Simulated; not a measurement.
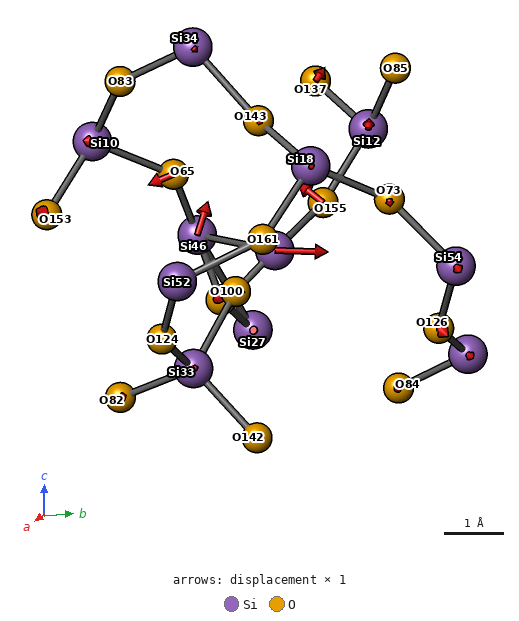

This is a relaxation of a defect cell of composition Si55O108 (cell charge +1). The starting structure is drawn; red arrows show the displacements, at their true length.

The picture is a ball-and-stick view of the atoms within 4.2 Å of the atom that moves most (axes of the cell of the calculation (origin shifted)), seen slightly off an axis.

Method: DFT, PBEsol, PAW, plane waves. Settings: plane-wave cutoff 420 eV; k-point mesh 1 × 1 × 1; mesh shifted by (0.25, 0.25, 0.25); collinear spin; atoms relaxed in a fixed cell; force threshold 0.03 eV/Å; at most 80 steps.

### Describe the change and its energy.

The largest move is that of a Si atom, 0.93 Å along [1 3 0]. Largest moves by element: Si 0.93 Å, O 0.59 Å. The cell doesn't change. Some distances before and after: O–Si 2.385 → 3.445 Å, Si–Si 2.431 → 3.125 Å, Si–Si 3.751 → 3.071 Å, O–Si 2.365 → 1.764 Å. New near contacts form, among them: O–Si (2.36 → 1.76 Å). Among the angles between lasting bonds that change: O–Si–O 155.0° → 100.7°, O–Si–O 150.1° → 108.8°, Si–O–Si 153.4° → 114.2°. The energy falls by 35.638 eV per cell of the calculation in 14 geometry steps. The largest force component goes from 76 to 0.028 eV/Å. Cost: 33 s on 1 × NVIDIA GB200 with 8 threads of Arm Neoverse-V2, peak memory 2.3 GiB.

Limits of the set-up: the cell is charged, on a uniform background, and energies carry no finite-size correction.
